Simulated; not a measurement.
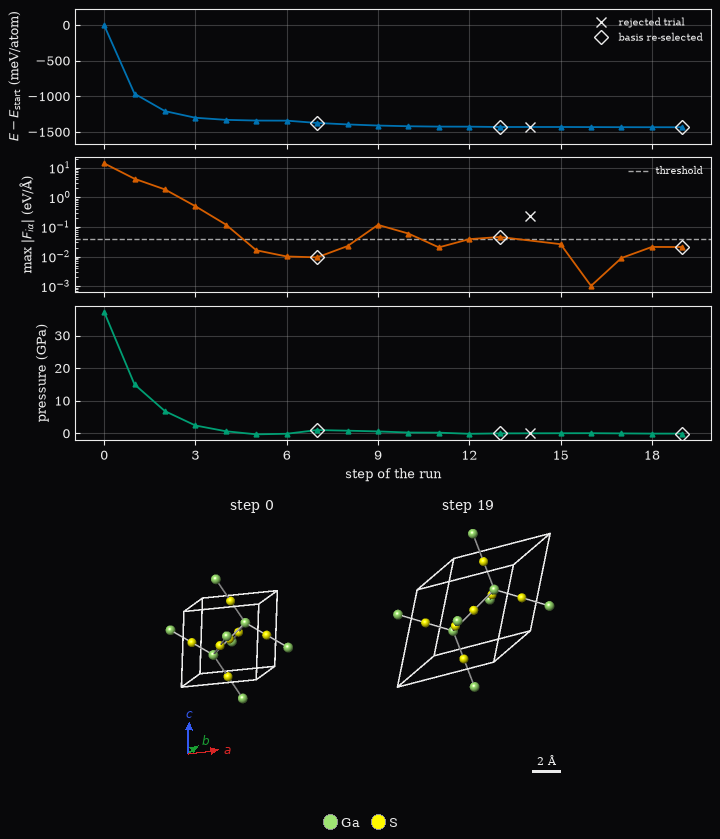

First and last geometry of a relaxation of a crystal of GaS2 (a generated structure, set up in R-3m) (coarse preliminary run), with the history of the run. Style: ball-and-stick. Shown: the cell of the calculation, slightly off an axis.

Level of theory: DFT PBE, scalar-relativistic, plane waves, PAW. Settings: plane-wave cutoff 420 eV; k-point mesh 3 × 3 × 3; occupations gaussian; smearing width 0.1 eV; no spin polarisation; cell and atoms relaxed; force threshold 0.04 eV/Å; at most 70 steps.

> Read the history and describe the run.

It converged. The largest moves relative to the cell, 0.54 Å, are those of Ga atoms. S stays in place. Cell: a = b = c 5.427 → 7.124 Å (+31.3 %), α 82.1° → 64.0°, β 82.1° → 64.0°, γ 82.1° → 64.0°. Volume +78.6 %. Near-neighbour distances that change, for instance: S–S 2.714 → 3.562 Å, Ga–S 1.771 → 2.278 Å, Ga–S 2.058 → 2.245 Å. Among the angles between lasting bonds that change: S–Ga–S 90.0° → 103.9°, S–Ga–S 120.0° → 114.4°. The space group stays R-3m (No. 166). After 15 accepted moves (19 points after the start) the energy has fallen by 1433 meV per atom. The largest force component goes from 14 to 0.021 eV/Å. Pressure: 37.29 GPa at the start and −0.06 GPa at the end. The line search rejected the trial step at point 14 of the run, counted from 0. At 3 points the geometry stayed and the basis and grid were re-selected for the new cell (energy shift of 32.3 meV per atom at most each time). The run took 53 s on 1 thread of Intel(R) Xeon(R) Platinum 8488C (Sapphire Rapids), with other jobs on the host, peak memory 0.52 GiB.

Limits of the set-up: the k-point mesh may be coarse for a cell with partly filled bands.
